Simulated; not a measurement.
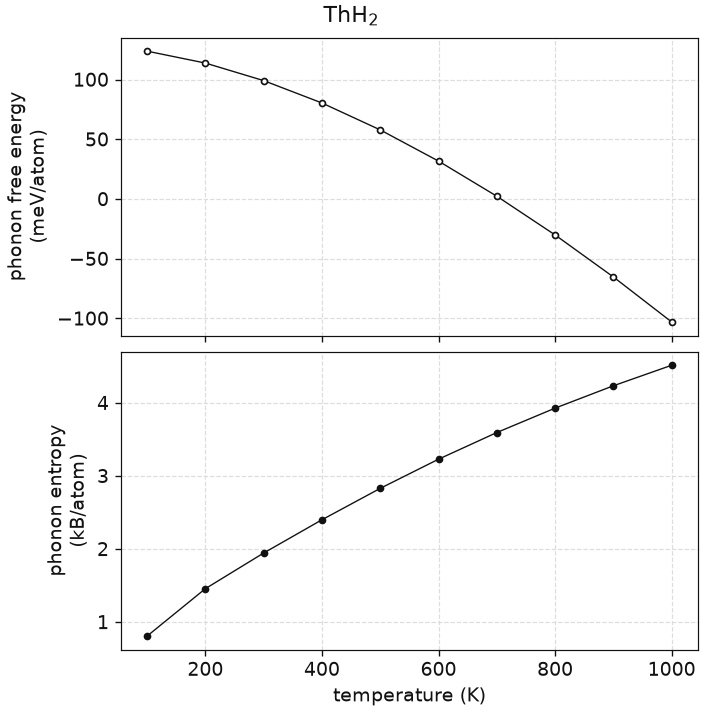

Calculation: plane-wave density functional theory, PAW datasets, Gaussian smearing 0.05 eV: harmonic lattice thermodynamics at fixed volume from displacements in the supercell given; kB is Boltzmann's constant. Level: PBEsol, no spin polarisation.

```tsv
setting	value
PAW set	soft_2
wave cutoff	420 eV
k mesh of unit cell	10×10×10
supercell	(2, 2, 2)
```

Cell as given: a = 3.752 Å, b = 3.752 Å, c = 3.752 Å, α = 114.11°, β = 114.11°, γ = 100.54°; 3 atoms.

Figure. Phonon free energy and phonon entropy against temperature for ThH₂, space group I4/mmm (No. 139) (cell built by us, not taken from a database).

The phonon free energy falls from 124 meV/atom at temperature 100 K to −103 meV/atom at 1000 K. The phonon entropy rises from 0.807 kB/atom at temperature 100 K to 4.514 kB/atom at 1000 K. The zero point phonon energy is 127 meV/atom.

Limits of the calculation: a metal or a gap under 0.1 eV, low and unstable modes depend on mesh and smearing.

Input of the run:
```
crystal:
  lattice:
    - [-2.0406973428, 2.0406973428, 2.3983956936]
    - [2.0406973428, -2.0406973428, 2.3983956936]
    - [2.0406973428, 2.0406973428, -2.3983956936]
  atoms:
    - { symbol: Th, position: [0.0, 0.0, 0.0] }
    - { symbol: H, position: [0.75, 0.25, 0.5] }
    - { symbol: H, position: [0.25, 0.75, 0.5] }
basis:
  ecutwfc: 420
  ecutrho_ratio: 4
kpoints:
  mp_grid: { grid: [10, 10, 10] }
hamiltonian:
  xc: pbesol
scf:
  occupations: { method: gaussian, width: 0.05 }
output: {}
phonons:
  method: fd
  supercell: [2, 2, 2]
  qpath:
    path:
      - [[0.0, 0.0, 0.0], [0.0, 0.0, 0.5], [0.25, 0.25, 0.25], [0.0, 0.5, 0.0], [0.0, 0.0, 0.0], [0.5, 0.5, -0.5], [0.4309904, 0.5690096, -0.4309904]]
      - [[-0.4309904, 0.4309904, 0.4309904], [0.0, 0.0, 0.0]]
      - [[0.0, 0.0, 0.5], [-0.3619808, 0.3619808, 0.5]]
      - [[0.5, 0.5, -0.3619808], [0.5, 0.5, -0.5]]
    npoints: 6
  temperatures: { t_min: 0, t_max: 1000, t_step: 100 }
```

Run as:
```bash
dft run input.yaml --threads 4 --pin off --max-ram 8192MiB --backend cpu --events-out ev --progress --plain --runs-dir out
```

A run of the PBEsol phonon calculation behind this took 45 s of wall time on 4 threads of Intel Xeon Platinum 8375C (Ice Lake). The host was shared, and the program was a development build.
